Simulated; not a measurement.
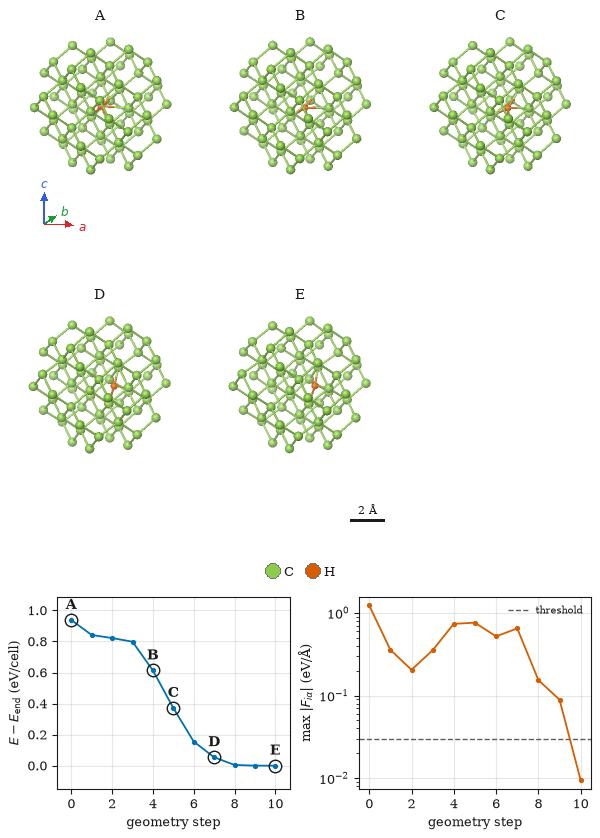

Frames of a relaxation of a defect cell of composition HC16 (cell charge +1), marked on the history of the run. The picture is a ball-and-stick view of the atoms within 4.2 Å of the atom that moves most (axes of the conventional cell (4 times the calculation's cell) (origin shifted)), seen slightly off an axis. Lengths and directions refer to the drawn axes.

It is an interstitial H in diamond C. The run was meant to prepare an end point of a later path (interstitial hop) calculation, from a guessed geometry; whether the relaxed structure still is that end point isn't judged here.

The calculation used an electronic-structure code, DFT PBE, scalar-relativistic, plane waves, PAW. (plane-wave cutoff 420 eV; k-point mesh 3 × 3 × 3; occupations gaussian; smearing width 0.02 eV; no spin polarisation; atoms relaxed in a fixed cell; force threshold 0.03 eV/Å; at most 60 steps)

Q: Describe the path.

A: After 10 geometry steps the energy has fallen by 0.938 eV per cell of the calculation. Largest force component: 1.2 eV/Å at the start, 0.0095 eV/Å at the end. The atom that moves furthest is the H atom (0.85 Å along [2 1 0]). By element the largest moves are H 0.85 Å, C 0.15 Å. The lattice vectors keep their values. Near-neighbour distances that change, for instance: C–H 1.766 → 1.183 Å, C–H 1.536 → 1.938 Å, C–H 1.535 → 1.182 Å, C–C 1.546 → 1.797 Å. Bond angles that change, for instance: C–C–C 109.5° → 102.4°, C–C–C 109.5° → 115.2°, C–C–C 109.5° → 104.5°. From step 0 to 4: the H atom moves most (0.27 Å), energy −0.325 eV per cell of the calculation. From step 4 to 5: the H atom moves most (0.20 Å), energy −0.242 eV per cell of the calculation. From step 5 to 7: the H atom moves most (0.38 Å), energy −0.317 eV per cell of the calculation. From step 7 to 10: the H atom moves most (0.11 Å), energy −54.1 meV per cell of the calculation.

| step | E − E(0), meV/atom | largest force component, eV/Å |
| --- | --- | --- |
| 0 | 0.00 | 1.2316 |
| 1 | -5.67 | 0.3580 |
| 2 | -6.82 | 0.2052 |
| 3 | -8.21 | 0.3541 |
| 4 | -19.11 | 0.7387 |
| 5 | -33.33 | 0.7630 |
| 6 | -46.04 | 0.5205 |
| 7 | -51.99 | 0.6508 |
| 8 | -54.90 | 0.1541 |
| 9 | -55.16 | 0.0892 |
| 10 | -55.17 | 0.0095 |

Limits of the set-up: the periodic images lie only 5.0 Å apart, so the values are limited by the cell's size; the cell is charged, on a uniform background, and energies carry no finite-size correction.

The PBE relaxation behind this (17 atoms in its input) took 71 s of wall time on one thread of Arm Neoverse V2. Command: `dft run input.yaml --threads 1 --pin off --max-ram 3072MiB --backend cpu --events-out ev --progress --plain --runs-dir out`. The host was shared, and the program was a development build.
